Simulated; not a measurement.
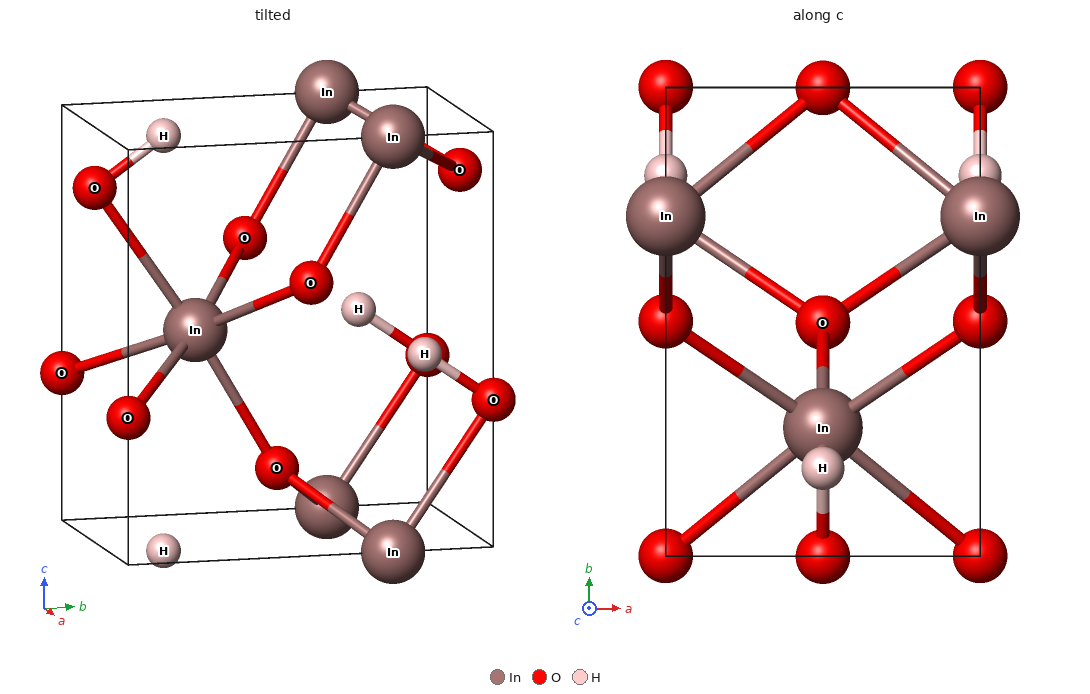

The figure gives a ball-and-stick picture of the atoms, viewed slightly off an axis and along the c axis. The wireframe shows the conventional unit cell. Cell: a = 3.06 Å, b = 4.56 Å, c = 5.09 Å, α = 90.00°, β = 90.00°, γ = 90.00°.

Shown is a generated cell, made by putting these elements into a known structure type (the compound may or may not exist in this form), as it stood before any relaxation. A calculation with the program used it as input.

### In words:

Chemical formula InHO2. Space group: Pmn2_1 (No. 31). Lattice: primitive orthorhombic. It has 8 atoms to the cell (2 In, 2 H, 4 O). Each In atom has six O in a distorted octahedral arrangement at about 2.0 to 2.2 Å around it. The H atoms are each bonded to one O at about 1.0 Å. O takes two kinds of site: 2a with three In at about 2.0 Å; 2a with three In and one H (about 2.1 to 2.2 Å to In, 1.0 Å to H). Not all metal-metal contacts are counted. The bonds build a three-dimensional framework.

Computational set-up: DFT, PAW plane waves, PBEsol, a kinetic-energy cutoff of 420 eV, k-points about 0.26 Å⁻¹ apart, Fermi-Dirac smearing of 0.05 eV, no spin polarisation.

### Predict the gap.

A semiconductor at this level, with a gap of 2.77 eV on the k-mesh.

### How charged are the atoms, by the Bader scheme?

In +1.90 e; H +0.59 e; O -1.25 e.

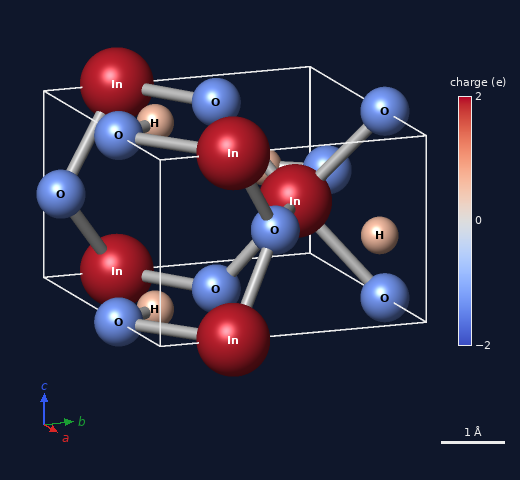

The atoms coloured by those charges. The run's cell of 8 atoms is drawn, so axes and origin can differ from the first picture.

### Does this geometry sit at a stationary point of the energy?

No. The largest force is 2.07 eV/Å, on O. The pressure is 29.2 GPa, so the cell would expand. The stress isn't hydrostatic: its largest component is 41.0 GPa in size.

Timing: the run behind this (8 atoms in its input) took 1.9 min on one thread (processor not recorded). The program was a development build.
